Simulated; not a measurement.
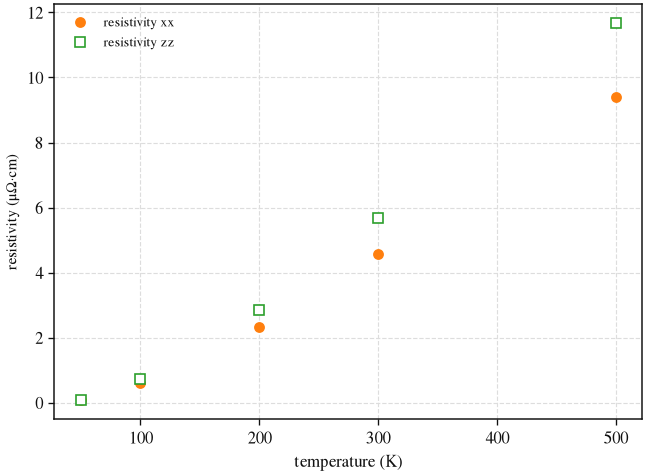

The plot gives the computed resistivity xx and resistivity zz against temperature for HfB₂, space group P6/mmm (No. 191) (cell built by us, not taken from a database).

The given structure:
```
CELL_PARAMETERS angstrom
3.14534 0.00000 0.00000
-1.57267 2.72395 0.00000
0.00000 0.00000 3.48695
ATOMIC_POSITIONS crystal
Hf 0.00000 0.00000 0.00000
B 0.33333 0.66667 0.50000
B 0.66667 0.33333 0.50000
```

Calculation: plane-wave density functional theory, PAW datasets, Methfessel-Paxton smearing 0.2 eV: resistivity and Hall coefficient from the Boltzmann equation with scattering by harmonic phonons alone, displaced supercell. Level: PBE, no spin polarisation.

```
    setting      value
    PAW set     soft_2
wave cutoff     420 eV
     k mesh   12×12×10
  supercell  (2, 2, 2)
  fine mesh   24×24×20
```

Question: What does the resistivity xx do across the range?

Answer: It rises from 0.067 μΩ·cm at temperature 50 K to 9.399 μΩ·cm at 500 K.

Question: Read off the course of the resistivity zz.

Answer: It rises from 0.1 μΩ·cm at temperature 50 K to 11.7 μΩ·cm at 500 K.

Question: What does the calculation give for the transport lambda xx?

Answer: 0.125.

Keep in mind: no spin-orbit coupling, which matters for these elements; not converged in the fine mesh; small supercell, couplings not converged in it.

Timing: the PBE phonon run behind this took 84 s on 8 threads of Intel Xeon Platinum 8375C (Ice Lake), with a peak memory of 3.3 GiB. Command: `dft run input.yaml --threads 8 --pin off --max-ram 15360MiB --backend cpu --events-out ev --progress --plain --runs-dir out`. The host was shared with other jobs. The program was a development build.
